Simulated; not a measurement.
RuS

```
CELL_PARAMETERS angstrom
5.20104 0.00000 0.00000
0.00000 0.00000 -5.20104
0.00000 5.20104 0.00000
ATOMIC_POSITIONS crystal
Ru 0.50000 0.50000 0.00000
Ru 0.00000 0.50000 0.50000
Ru 0.00000 0.00000 0.00000
Ru 0.50000 0.00000 0.50000
S 0.25000 0.75000 0.25000
S 0.75000 0.75000 0.75000
S 0.75000 0.25000 0.25000
S 0.25000 0.25000 0.75000
```

Space group F-43m; started from the zincblende prototype, which need not be the ambient phase; computed pressure about −3 GPa in this cell; computed without spin polarisation.

The calculation used DFT r2SCAN, scalar-relativistic, plane waves, PAW.

Core electrons are frozen (PAW), and the valence fields are smoothed inside the atomic spheres.

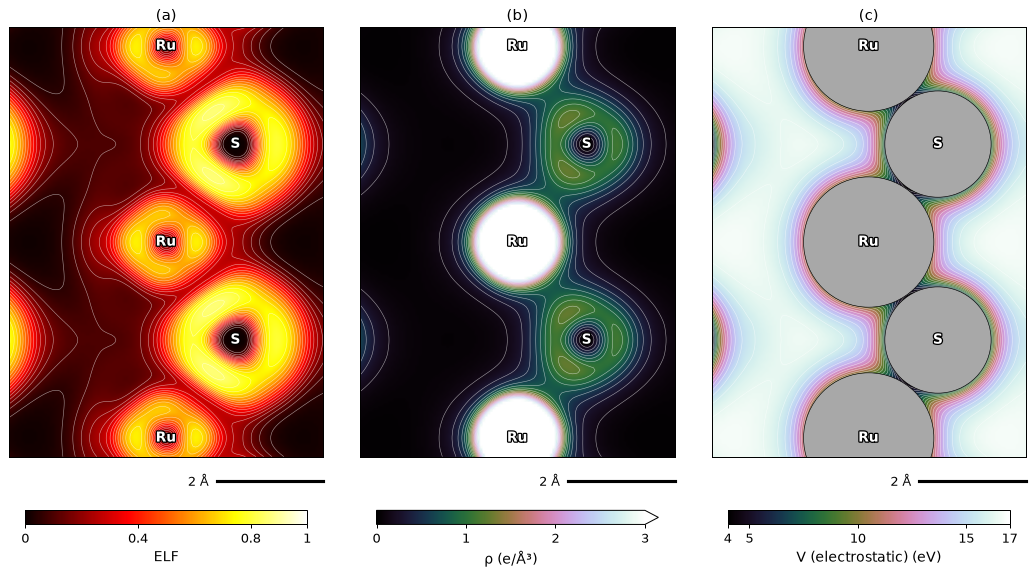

Figure 1. (a) electron localisation function; (b) valence electron density; (c) electrostatic potential energy of an electron on the (101) plane of the conventional cell. Grey discs cover the atomic cores in the potential map.

Read the bonding off the picture.

- The plane passes through Ru and S nuclei.
- Ru–S (2.25 Å): the density is about 0.8 e/Å³ at the midpoint; the ELF peaks at about 0.85 in the valence shell of S, 0.7 Å from its nucleus, and is about 0.45 at the midpoint.
- Between the atoms the lowest density in this plane is 0.03 e/Å³.
- The features right at Ru lie inside the PAW spheres, where the map follows smoothed inner orbitals and isn't to be read closely.
- Outside the cores the potential energy rises away from the atoms and is highest about 2.2 Å from the nearest atoms; its zero is arbitrary.

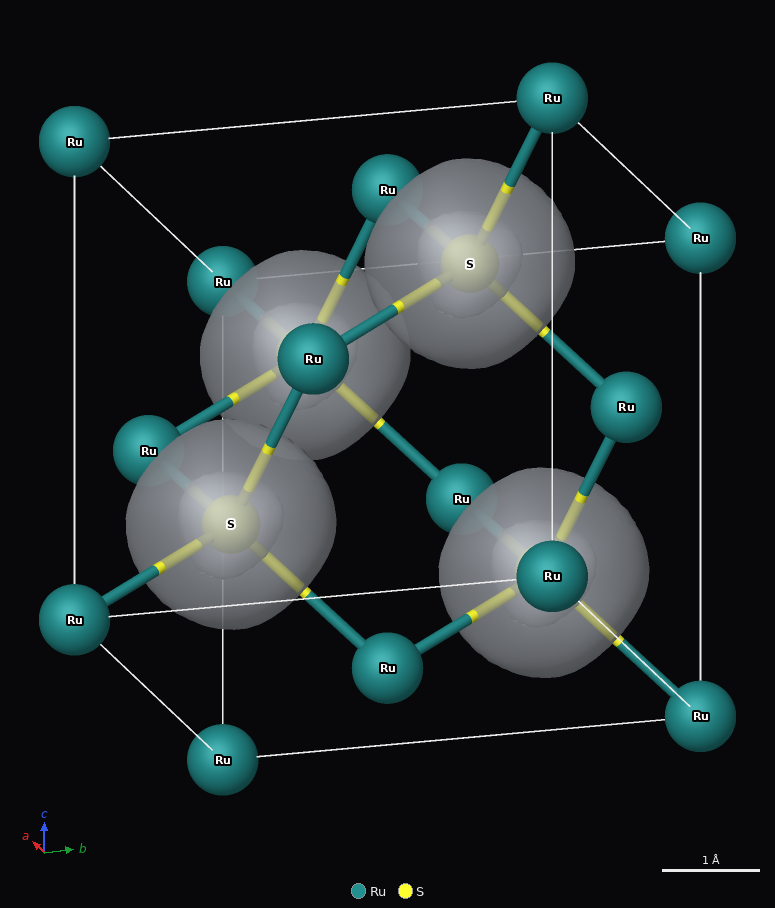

Figure 2. Isosurface of the electron localisation function at 0.65 (grey), seen at an oblique angle. Only the valence region is drawn (cores and ρ < 0.01 e/Å³ removed). Sticks mark near contacts.

Where are the electrons localised?

The surface consists of four regions wrapped around S (the valence shell of each), counted in one cell of 8 atoms. Regions shared between cells count once.

Metal or insulator at this level of theory?

It has no gap at the Fermi level in this calculation; for some compounds with open d or f shells that is a failure of the functional, or of the magnetic order tried, and not a property.

Time and hardware: the r2SCAN single point behind this (2 atoms in its input) needed 3.2 s (wall time) on 2 threads of Arm Neoverse V2, with a peak memory of 0.4 GiB. Command: `dft run input.yaml --threads 2 --pin off --max-ram 2662MiB --backend cpu --events-out ev --progress --plain --runs-dir out`. The host was shared, and the program was a development build.
